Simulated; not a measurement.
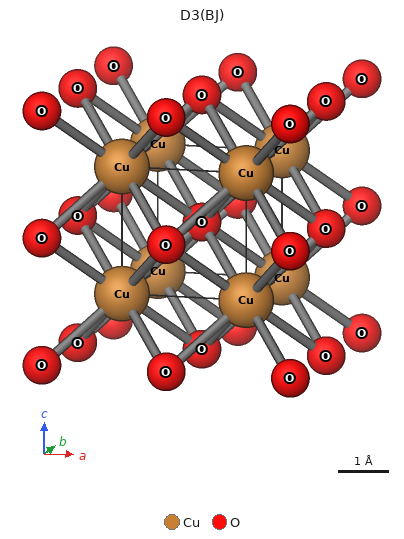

Crystalline CuO (a generated structure, set up in Pm-3m), relaxed (cell and atoms) with several dispersion corrections. The picture shows the result with D3(BJ). The picture is a ball-and-stick view of the cell of the calculation, seen slightly off an axis.

Computed with an electronic-structure code: PBE, built-in PAW. Set-up: plane-wave cutoff 420 eV; k-point mesh 10 × 10 × 10; occupations fermi-dirac; smearing width 0.05 eV; no spin polarisation; cell and atoms relaxed; force threshold 0.01 eV/Å.

```json
{"dispersion correction": "D3(BJ)", "volume (Å³/atom)": "8.865", "a (Å)": "2.608"}
{"dispersion correction": "D4", "volume (Å³/atom)": "8.929", "a (Å)": "2.614"}
{"dispersion correction": "D3(BJ)-ATM", "volume (Å³/atom)": "?", "a (Å)": "?"}
{"dispersion correction": "none", "volume (Å³/atom)": "9.155", "a (Å)": "2.636"}
```

**Fill in the missing row.**

With D3(BJ)-ATM the volume falls between D3(BJ) (8.865) and D4 (8.929). The calculation gives 8.919 Å³/atom (a = 2.613 Å). In order of volume: D3(BJ) < D3(BJ)-ATM < D4 < none; the spread is 3.3 %.

Limits of the set-up: an element that often carries a moment was run without spin polarisation.

Run times: 4 timed runs behind this (inputs of 2 atoms) needed 4.5 to 6 s of wall time each, on 2 threads of Arm Neoverse V2. Of these: PBE+D3(BJ) cell relaxation, 4.5 s; PBE cell relaxation, 5.1 s; PBE+D4 cell relaxation, 6 s. This isn't a like-for-like benchmark. The hosts were shared, and the program was a development build.
